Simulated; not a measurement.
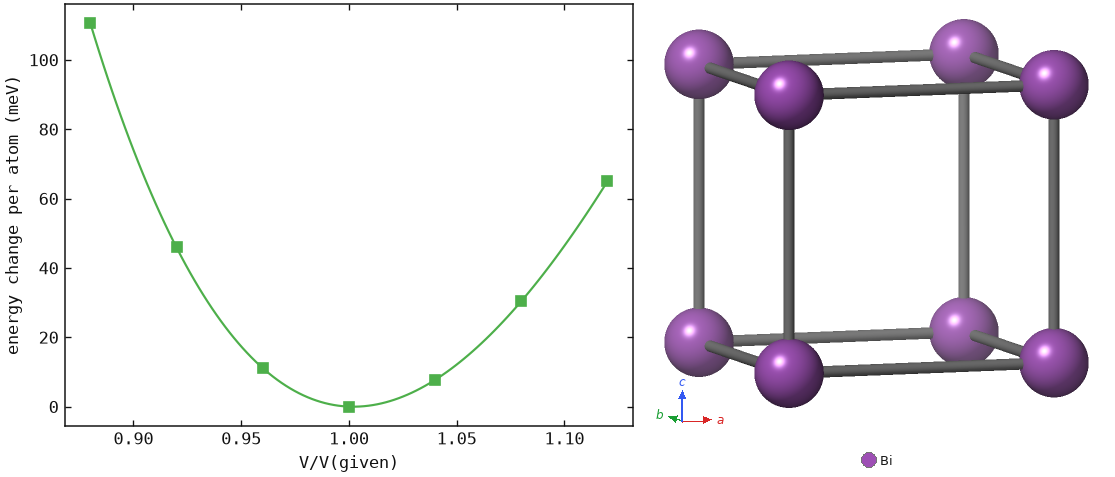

The picture above shows the energy change per atom against V/V(given) for Bi, space group Pm-3m (No. 221). The conventional cell is drawn beside the plot.

Structure:
```xyz
1
Lattice="3.1956 0.0000 0.0000 0.0000 3.1956 0.0000 0.0000 0.0000 3.1956" Properties=species:S:1:pos:R:3 pbc="T T T"
Bi    0.0000    0.0000    0.0000
```

Calculation: plane-wave DFT, scalar-relativistic PAW made under PBE with cores redone for the functional, no dispersion; the given relaxed cell is scaled uniformly, energy at zero smearing counts from the unscaled cell, pressure at the given Fermi-Dirac smearing is positive in compression. Level: LDA, no spin polarisation.

wave cutoff 420 eV; smearing width 0.1 eV; k mesh 11×11×11.

V(given) is 32.63 Å³/atom.

This calculation gives: equilibrium volume 32.70 Å³/atom and bulk modulus 56.9 GPa.

Now the level changes from LDA to BLYP, each curve being scaled from that level's own relaxed cell. What happens?

The equilibrium volume rises from 32.70 to 37.88 Å³/atom (+16 %) and the bulk modulus falls from 56.9 to 37.5 GPa (−34 %). As usual, the local density approximation binds more tightly than this gradient-corrected functional.

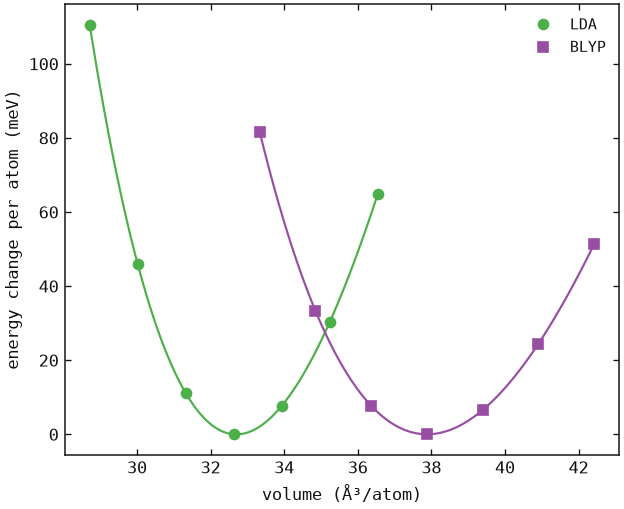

The two results together.

V0 and the bulk modulus come from third-order Birch–Murnaghan fits.

Run times: 14 timed runs behind this needed 0.59 to 1.4 s of wall time each (median 0.81 s), on 2 threads of Arm Neoverse V1 (where recorded). Some hosts were shared, so the times are rough. The program was a development build.
